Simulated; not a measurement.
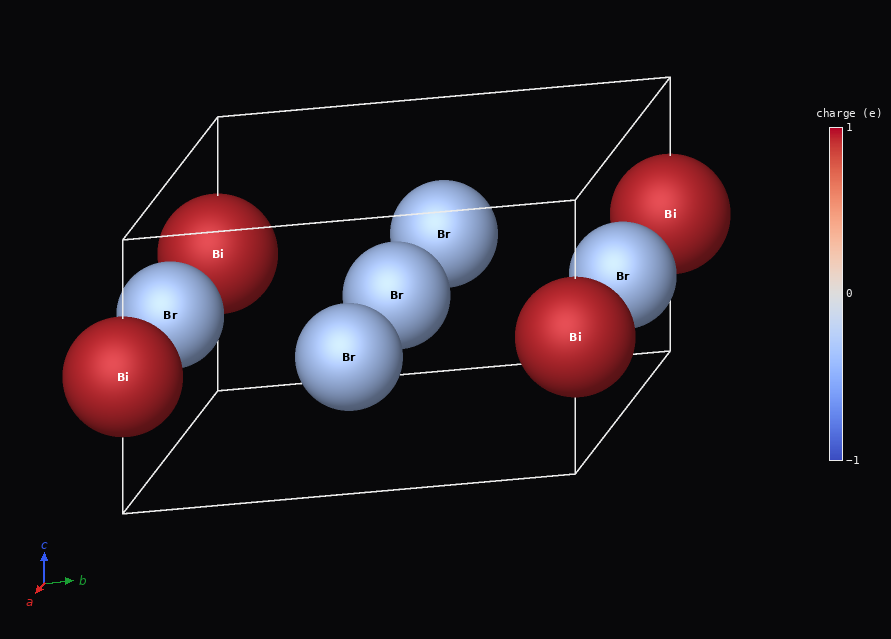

Shown here is a spheres-only view of the crystal, taken slightly off an axis. The wireframe shows the simulation cell. The atoms of this BiBr3 cell are coloured by their Bader charge.

Computational set-up: unnamed code, DFT PBE, scalar-relativistic, plane waves, PAW, plane waves up to 420 eV, k-point mesh 12×12×12, Gaussian smearing of 0.1 eV, no spin polarisation.

Q: Summarise the charge transfer.

A: Most positive: Bi; most negative: Br. Charges: about Bi +0.9 e; Br -0.3 e.

The structure was taken from a random cell made by a generator, so it need not be a real form of the compound. Earlier steps of the study may have refined or changed the cell and positions. A calculation with the program used it as input.

The PBE single point behind this (4 atoms in its input) took 77 s of wall time on one thread of Arm Neoverse V2, with a peak memory of 0.73 GiB. The host was shared, so the time is rough. The program was a development build.
